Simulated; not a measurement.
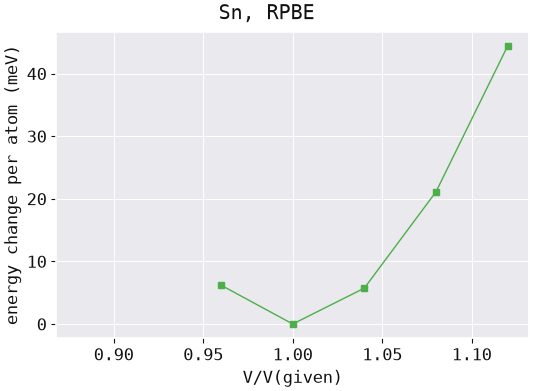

The picture above shows the energy change per atom against V/V(given) for Sn, space group Fm-3m (No. 225).

Cell as given: a = 3.445 Å, b = 3.445 Å, c = 3.445 Å, α = 60.00°, β = 60.00°, γ = 60.00°; 1 atom.

Method: plane-wave DFT, scalar-relativistic PAW made under PBE with cores redone for the functional, no dispersion; the given relaxed cell is scaled uniformly, energy at zero smearing counts from the unscaled cell, pressure at the given Fermi-Dirac smearing is positive in compression. Level: RPBE, no spin polarisation.

wave cutoff 420 eV; smearing width 0.1 eV; k mesh 13×13×13.

V(given) is 28.90 Å³/atom.

The points at V/V(given) 0.88 and 0.92 are left out of the plot. What values does the calculation give there?

```tsv
V/V(given)	energy change per atom (meV)
0.88	67.51
0.92	27.38
```

Timing: 7 timed runs behind this (RPBE equation of state) took 0.92 to 1.7 s of wall time each (median 1.1 s), on 2 threads of Intel Xeon Platinum 8488C (Sapphire Rapids). The hosts were shared with other jobs. The program was a development build.
